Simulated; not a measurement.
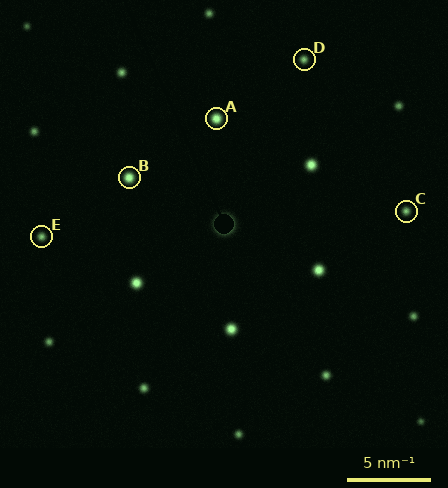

Simulated selected-area electron diffraction pattern (300 kV, kinematic approximation, thin crystal, B = 1 Å² for all atoms). The zone axis points towards the electron source and the pattern is seen from the source side.

The sample is Hg, space group Fm-3m (No. 225), a = 4.45 Å. Structure: the input geometry of an electronic-structure calculation (not necessarily at equilibrium); the starting structure was generated, so it need not be a known form of this composition.

```
atom  site  symmetry       x       y       z
  Hg    4a      m-3m  0.0000  0.0000  0.0000
```

Spot A is indexed -2 2 0 and spot B -2 0 2.

### What are the indices of the remaining marked spots?

C = A − 2B = 2 2 -4 (d = 0.908 Å). D = 2A − B = -2 4 -2 (d = 0.908 Å). E = −A + 2B = -2 -2 4 (d = 0.908 Å).

### Find the zone axis.

The cross product of A and B is parallel to [111]; every spot obeys hu + kv + lw = 0.

### What are the spacings of A and B and the angle between them?

d(A) = 1.573 Å, d(B) = 1.573 Å, and the angle is 60.0°.

Cost: the run behind this took 1.9 s of wall time on 2 threads of Arm Neoverse V1. The command was `dft run input.yaml --threads 2 --pin off --max-ram 5120MiB --backend cpu --events-out ev --progress --plain --runs-dir out`. The host was shared with other jobs. The program was a development build.
